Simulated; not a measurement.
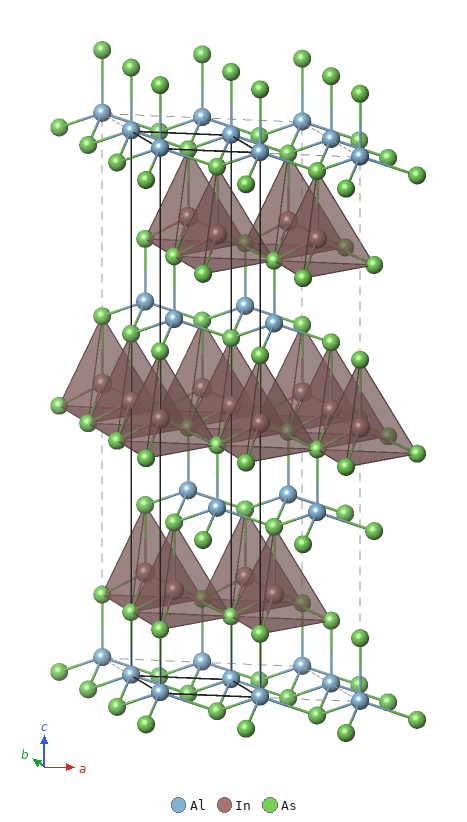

This polyhedral model is shown slightly off an axis. The solid frame is a single conventional unit cell within a 2×2×1 block. Some atoms of the next cells are drawn as well.

AlInAs2, space group R3m (No. 160), a = 3.93 Å, b = 3.93 Å, c = 21.10 Å, α = 90.00°, β = 90.00°, γ = 120.00°.

Computational set-up: DFT, r2SCAN, plane waves, PAW, a kinetic-energy cutoff of 500 eV, k-points about 0.23 Å⁻¹ apart, no spin polarisation.

### Is the electronic structure metallic or gapped?

A semiconductor at this level, with a gap of 0.68 eV, indirect; the smallest direct gap is 0.76 eV.

### What is the pressure at this volume?

The computed pressure is 6.4 GPa (compressed: it would expand). The stress isn't hydrostatic: its largest component is 9.6 GPa.

It goes back to a structure type filled with these elements by a generator (whether the compound takes this form wasn't checked). The cell was then strained or its atoms displaced on purpose. It was the input of a calculation with the program.

At this level of theory the cell isn't at rest (compressed, at 6 GPa), so its distances can differ from those at equilibrium, the more so the softer the solid.

Time and hardware: the r2SCAN single point behind this (4 atoms in its input) needed 10 s (wall time) on 4 threads (processor not recorded). The program was a development build.
